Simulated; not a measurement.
**ZnCdTe2: what a guessed cell relaxes into**

Where does this trial cell of ZnCdTe2 go when cell and atoms are let free?

Method: DFT PBE, scalar-relativistic, plane waves, PAW.

**1. Starting point**

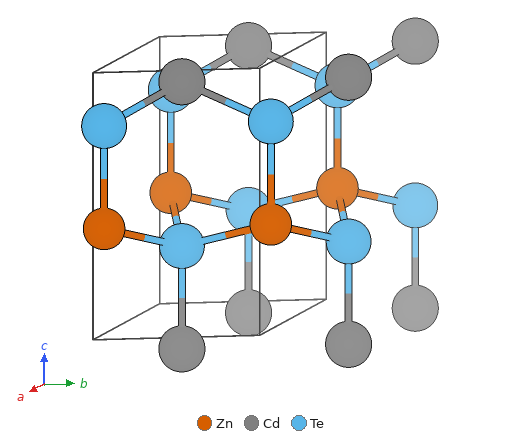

The starting structure, seen slightly off an axis (zinc orange, cadmium grey, tellurium blue). 2×2×1 cells are drawn. Atoms on the faces are drawn again on the opposite ones.

Coordinates:

```
CELL_PARAMETERS angstrom
4.23645 0.00000 0.00000
-2.11822 3.66887 0.00000
0.00000 0.00000 6.93507
ATOMIC_POSITIONS crystal
Zn 0.66667 0.33333 0.50000
Cd 0.33333 0.66667 0.00000
Te 0.33333 0.66667 0.38500
Te 0.66667 0.33333 0.88500
```

The start is an ordering of an alloy on its end members' structure types: elements ordered on the sites of the ZnTe type, Zn/Cd on Zn (P3m1, No. 156).

**2. The guess as it stands, on a coarse mesh**

input.yaml reads:

```yaml
crystal:
  lattice:
    - [4.23644789, 0.0, 0.0]
    - [-2.11822395, 3.6688715, 0.0]
    - [0.0, 0.0, 6.93507396]
  atoms:
    - { symbol: Zn, position: [0.66666667, 0.33333333, 0.5] }
    - { symbol: Cd, position: [0.33333333, 0.66666667, 0.0] }
    - { symbol: Te, position: [0.33333333, 0.66666667, 0.38499999] }
    - { symbol: Te, position: [0.66666667, 0.33333333, 0.88499999] }
basis:
  ecutwfc: 420
kpoints:
  mp_grid: { grid: [6, 6, 4] }
hamiltonian:
  xc: pbe
scf:
  occupations: { method: gaussian, width: 0.1 }
  lower_state_search: "off"
output:
  forces: true
  stress: true
  eigenvalues: true
```

The run is started by

```bash
$ dft run input.yaml --threads 1 --pin off --max-ram 2560MiB --backend cpu --events-out ev --progress --plain --runs-dir out
```

What it wrote:

```text
Warning: RAYON_NUM_THREADS=1 ignored (pool sized by the plan → 1); use --threads N
Engine: dft, x86_64-unknown-linux-gnu
Pseudopotentials: kind: paw
Pseudopotential: Zn, paw, valence charge 12, recommended cutoff 420 eV (normal), Zn.paw
Pseudopotential: Cd, paw, valence charge 20, recommended cutoff 420 eV (normal), Cd.paw
Pseudopotential: Te, paw, valence charge 16, recommended cutoff 420 eV (normal), Te.paw
Functional definition: PBE
  parameter kappa = 0.804
  parameter beta = 0.06672455060314922
  exchange = pbe_x(kappa = kappa, mu = beta*pi^2/3)
  correlation = pbe_c(beta = beta)
Crystal: 4 atoms, lattice volume = 107.792 Å³
Basis set: ecut = 420 eV, 2093 PW (Γ), exchange–correlation on 60×60×96 points (8 copies of the dense FFT grid, shifted against one another)
Bands: 39, of which v1, the nominal top of the filled ones, is band 32 counted from 1 (31 counted from 0)
Symmetry: 6 space group operations
Space group: P3m1 (ITA 156), of the structure as read, at distance tolerance 4.8e-5 Å
k-points: 24 of 144 (time reversal used)
Non-local potential: Zn, projectors of the file, l = 0: 2, l = 1: 2, l = 2: 3, l = 3: 1
Non-local potential: Cd, projectors of the file, l = 0: 3, l = 1: 2, l = 2: 2, l = 3: 1
Non-local potential: Te, projectors of the file, l = 0: 2, l = 1: 2, l = 2: 2, l = 3: 2
PAW form: soft (Blöchl's): semilocal exchange-correlation on the pseudo side does not see the compensation charge
PAW one-centre angular grid: Zn, 590 points (default); XC on 64 Gauss nodes
PAW one-centre angular grid: Cd, 590 points (default); XC on 64 Gauss nodes
PAW one-centre angular grid: Te, 590 points (default); XC on 64 Gauss nodes
Initial density: superposition of atomic densities (neutral atoms: chi_scale 0, normalization atom), corrected by the library's trained network
Initial wavefunctions: pseudopotential atomic-orbital guess
Functional: x = pbe(κ = 0.804, μ = 0.2195149727645171), c = pbe(β = 0.06672455060314922)
SCF iter   1: F=—  HF=-25534.205219 eV  |F-HF|=—  |Δ(HF+E_count)|=         —  Δρ=9.80e-4  dr2=1.76e-3  ethr=1.77e-3  ⟨swp⟩=7.5  Hψ=4007  notcnv=0
preconditioner: auto → Resta (q_TF=auto, 2.501 Å⁻¹)  ε∞=4.5  [insulator: Δε(μ)=1.301 eV  Ē_g=11.522 eV  σ=0.100 eV  W_gap=1.00  n_scr=34 (ndim 8)  ℏωp=21.5 eV  f_vac=0.100  D(μ)=0.00/eV (n_scr^D=0)  ε∞_Penn≈4.5]
SCF iter   2: F=—  HF=-25534.205337 eV  |F-HF|=—  |Δ(HF+E_count)|=   1.18e-4  Δρ=6.65e-4  dr2=7.74e-4  ethr=2.75e-6  ⟨swp⟩=3.7  Hψ=2253  notcnv=0
SCF iter   3: F=—  HF=-25534.205193 eV  |F-HF|=—  |Δ(HF+E_count)|=   1.44e-4  Δρ=2.60e-4  dr2=9.28e-5  ethr=1.21e-6  ⟨swp⟩=2.1  Hψ=1322  notcnv=0
automatic band count: iteration 3 solves 38 bands in place of 39: the levels show a gap, and the empty bands left out lie too high to hold charge; the band table lists the bands solved (type scf.n_extra_bands for more)
SCF iter   4: F=—  HF=-25534.205196 eV  |F-HF|=—  |Δ(HF+E_count)|=   3.91e-6  Δρ=1.77e-4  dr2=2.96e-5  ethr=1.45e-7  ⟨swp⟩=2.0  Hψ=1327  notcnv=0
SCF iter   5: F=—  HF=-25534.205185 eV  |F-HF|=—  |Δ(HF+E_count)|=   1.18e-5  Δρ=7.45e-5  dr2=5.06e-6  ethr=4.63e-8  ⟨swp⟩=2.0  Hψ=1155  notcnv=0
SCF iter   6: F=—  HF=-25534.205186 eV  |F-HF|=—  |Δ(HF+E_count)|=   1.17e-6  Δρ=3.01e-5  dr2=1.08e-6  ethr=7.90e-9  ⟨swp⟩=2.0  Hψ=1147  notcnv=0
SCF iter   7: F=-25534.205186 eV  HF=-25534.205186 eV  |F-HF|=3.47e-8  |Δ(HF+E_count)|=   6.02e-7  Δρ=7.83e-6  dr2=9.71e-8  ethr=1.56e-10  ⟨swp⟩=5.5  Hψ=3882  notcnv=0
SCF 1 converged in 7 iterations: F = -25534.205186 eV  dr2 = 9.71e-8
SCF converged after 7 iterations
Free energy (F): -25534.205186 eV
Harris-Foulkes:  -25534.205186 eV  (|F-HF|=3.47e-8)
Internal energy: -25534.205186 eV  (E = F + TS)
E sigma→0 (E₀):  -25534.205186 eV
Fermi energy:    10.176891 eV
--- Per-component energies (eV) ---
  E_band       = -951.341126
  E_kinetic    = 1004.938802
  E_local      = -8372.103677  (includes V_loc(G=0)·N_el)
  E_nonlocal   = 26.265097
  E_hartree    = 4285.937834
  E_xc         = -566.574414
  E_vxc        = -487.464099  (∫ρ·V_xc dr)
  E_paw        = -15234.861872  (= ΣΔE_a)
  E_vpaw       = -1694.850637  (= ΣTr[D̂ρ^β])
  E_aug_tail   = -0.000724  (compensation charges beyond the density's cutoff)
  E_ewald      = -6677.806232
  E_smearing   = -0.000000  (= −TS)
  E_closure    = -0.000000  (closes the sum)
  Σ components = -25534.205186   (vs F -25534.205186, Δ=0.00e0)
--- Forces (eV/Å), atoms counted from 1 ---
  atom   1  Zn     0.00000000     0.00000000     0.46329830
  atom   2  Cd     0.00000000    -0.00000000     0.60161322
  atom   3  Te     0.00000000    -0.00000000     0.78227607
  atom   4  Te    -0.00000000     0.00000000    -1.84716459
  max |Σ_I F_I| component: 2.30e-5 eV/Å
--- Stress (GPa, compression-positive) ---
       14.396792      -0.000000       0.000000
       -0.000000      14.396792      -0.000000
        0.000000      -0.000000      10.526139
  P = ⅓ Tr σ = 13.1066 GPa (131.066 kbar)
--- Band table (eV; the first three rows and the last of 24) ---
  k-point 0: bands = ["-93.2849", "-54.3584", "-54.3584", "-54.3434", "-27.0437", "-27.0433", "-27.0433", "-27.0291", "-27.0291", "-27.0153", "-27.0153", "-26.9863", "-26.9819", "-26.9819", "-3.0046", "-2.2351", "0.2888", "0.2888", "0.7405", "0.7405", "0.8340", "2.2265", "2.2265", "2.4787", "2.4787", "2.5136", "3.9126", "8.3894", "8.3894", "9.5005", "9.5242", "9.5242", "10.8241", "11.3984", "13.7398", "13.7398", "14.0124", "15.2646"]
  k-point 1: bands = ["-93.2849", "-54.3584", "-54.3584", "-54.3434", "-27.0437", "-27.0433", "-27.0433", "-27.0291", "-27.0291", "-27.0153", "-27.0153", "-26.9863", "-26.9819", "-26.9819", "-2.9069", "-2.3429", "0.2885", "0.2885", "0.7129", "0.7396", "0.7396", "2.2268", "2.2268", "2.3725", "2.4785", "2.4785", "4.6672", "8.1268", "8.5148", "8.5148", "9.3517", "9.3517", "11.1636", "12.0866", "13.8677", "13.8677", "13.9476", "14.9363"]
  k-point 2: bands = ["-93.2849", "-54.3584", "-54.3584", "-54.3434", "-27.0436", "-27.0433", "-27.0433", "-27.0291", "-27.0291", "-27.0153", "-27.0153", "-26.9863", "-26.9819", "-26.9819", "-2.7300", "-2.5309", "0.2883", "0.2883", "0.6053", "0.7388", "0.7388", "2.2272", "2.2272", "2.2958", "2.4783", "2.4783", "6.1779", "6.3326", "8.7303", "8.7303", "9.0905", "9.0905", "11.4446", "11.9993", "14.1228", "14.1228", "14.5132", "14.5132"]
  k-point 23: bands = ["-93.2849", "-54.3587", "-54.3586", "-54.3434", "-27.0428", "-27.0425", "-27.0425", "-27.0292", "-27.0291", "-27.0156", "-27.0154", "-26.9854", "-26.9820", "-26.9817", "-2.2177", "-1.7624", "0.4719", "0.6452", "0.6849", "0.6926", "1.4701", "2.3180", "2.3994", "2.4502", "2.4517", "2.7148", "4.0093", "4.0600", "5.9038", "6.0339", "7.9308", "8.0391", "12.2167", "12.6542", "14.4220", "14.5829", "15.4315", "15.8054"]
```

Run time: 10 s. Hardware: 1 thread of Intel Xeon at 2.70GHz, shared host; peak memory 0.41 GiB.

From the probe: pressure 13.1 GPa, largest force 1.85 eV/Å, gap on this mesh 1.30 eV. A cheap, loose relaxation comes first.

(Continued in part 2 of 3.)
